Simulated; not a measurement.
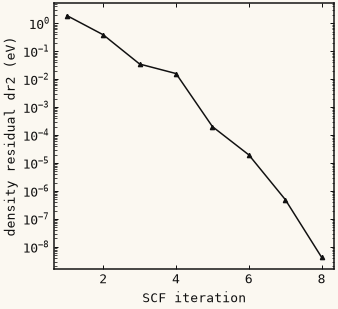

The plot shows the SCF iterations of a calculation: density residual dr2. The starting density is a sum of atomic densities corrected by a trained network.

Ni2Ge (3 atoms in the cell), run with an electronic-structure code.

```
crystal:
  lattice:
    - [4.0515674668, 0.0, 0.0]
    - [-2.0257837334, 3.5087603514, 0.0]
    - [0.0, 0.0, 2.6197738879]
  atoms:
    - { symbol: Ni, position: [0.3333333333, 0.6666666667, 0.0] }
    - { symbol: Ni, position: [0.6666666667, 0.3333333333, 0.0] }
    - { symbol: Ge, position: [0.0, 0.0, 0.5] }
basis:
  ecutwfc: 420
kpoints:
  mp_grid: { grid: [1, 1, 1] }
hamiltonian:
  xc: pbe
scf:
  occupations: { method: gaussian, width: 0.1 }
  max_iter: 50
output:
  forces: true
  eigenvalues: true
  stress: true
```

Launched with:
```bash
dft run input.yaml --threads 1 --pin off --max-ram 2560MiB --backend cpu --events-out ev --progress --plain --runs-dir out
```

Was self-consistency reached?

The run converged; it took 8 iterations. The residual falls at every step.

What is the residual at the start and at the end?

It starts near 2 and ends near 4 × 10⁻⁹ eV.

Is anything amiss with this input?

The input holds a fault (one k-point for a small cell). The SCF closed all the same, which doesn't make the results meaningful for the real system.

Time and hardware: the run behind this (3 atoms in its input) took 0.4 s on one thread of Intel Xeon 6975P-C (Granite Rapids), with a peak memory of 0.33 GiB. The host was shared, and the program was a development build.
